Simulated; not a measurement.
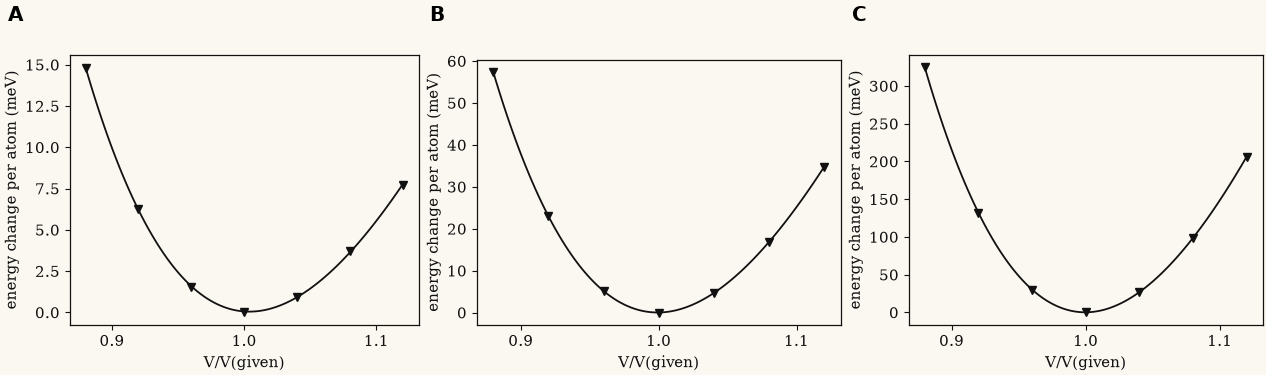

Each panel shows the energy change per atom against V/V(given) for one of these solids: Hg, P6_3/mmc (No. 194), 31.2 Å³/atom; Os, P6_3/mmc (No. 194), 14.3 Å³/atom; Zn, P6/mmm (No. 191), 15.6 Å³/atom.

Method: plane-wave DFT, scalar-relativistic PAW made under PBE with cores redone for the functional, no dispersion; the given relaxed cell is scaled uniformly, energy at zero smearing counts from the unscaled cell, pressure at the given Fermi-Dirac smearing is positive in compression. Level: PBE, no spin polarisation.

### Match the panels to the solids.

A is Hg (energy change per atom from 0.00 meV to 14.81 meV, V0 31.34 Å³/atom, B0 7.47 GPa); B is Zn (energy change per atom from 0.00 meV to 57.36 meV, V0 15.58 Å³/atom, B0 62.8 GPa); C is Os (energy change per atom from 0 meV to 324 meV, V0 14.28 Å³/atom, B0 397 GPa).

For Hg, limits of the calculation: no dispersion: the cell expands far past the measured one.

Time and hardware: 21 timed runs behind this (PBE equation of state; inputs of 2 to 3 atoms) took 3.3 to 17 s of wall time each (median 9.2 s), on one thread (processor not recorded). The program was a development build.
